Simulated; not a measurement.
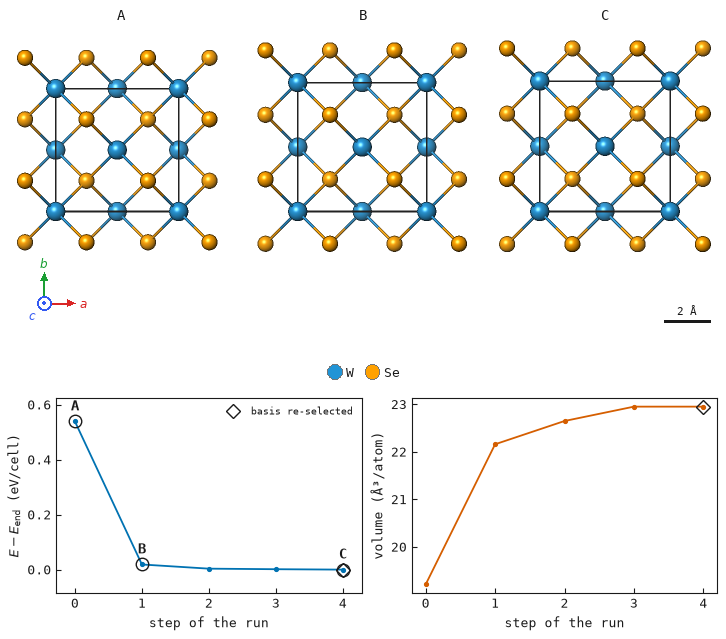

Frames of a relaxation of solid WSe (built on the zinc blende type) (coarse preliminary run), marked on the history of the run. The picture is a ball-and-stick view of the conventional cell (4 times the calculation's cell), seen along the c axis. Lengths and directions refer to the drawn axes.

Computed with DFT PBE, scalar-relativistic, plane waves, PAW.

Input file:
```yaml
crystal:
  lattice:
    - [0.0, 2.6782044124, 2.6782044124]
    - [2.6782044124, 0.0, 2.6782044124]
    - [2.6782044124, 2.6782044124, 0.0]
  atoms:
    - { symbol: W, position: [0.0, 0.0, 0.0], spin: 0.18 }
    - { symbol: Se, position: [0.25, 0.25, 0.25] }
basis:
  ecutwfc: 420
kpoints:
  mp_grid: { grid: [6, 6, 6] }
hamiltonian:
  xc: pbe
scf:
  occupations: { method: gaussian, width: 0.1 }
output:
  forces: true
  stress: true
  eigenvalues: true
  populations: true
magnetization:
  spin_polarized: true
relax:
  adjacent_minimum: "off"
  f_tol: 0.05
  max_steps: 80
  cell: { stress_tol: 0.5 }
```

Run as
```bash
dft run input.yaml --threads 1 --pin off --max-ram 2560MiB --backend cpu --events-out ev --progress --plain --runs-dir out
```

> What happens along the run?

No atom moves by more than 0.005 Å relative to the cell. The volume changes by +19.5 %, with a = b = c 5.356 → 5.684 Å (+6.1 %). Some distances before and after: W1–Se2 2.319 → 2.461 Å. The space group stays F-43m (No. 216). The energy falls by 0.539 eV per cell of the calculation in 3 accepted moves (4 points after the start). All forces vanish by symmetry, so only the cell relaxes. The pressure goes from 28.85 to −0.19 GPa. The SCF was repeated once at an unchanged geometry on a basis and grid sized afresh for the cell, which shifted the energy by 1.5 meV per cell of the calculation at most. The run took 44 s on 1 thread of Arm Neoverse V1 (shared host), peak memory 0.37 GiB. Energy changes below include the shifts from bases selected anew. From step 0 to 1: volume +15.3 %, energy −0.520 eV per cell of the calculation. From step 1 to 4: volume +3.6 %, energy −18.7 meV per cell of the calculation.
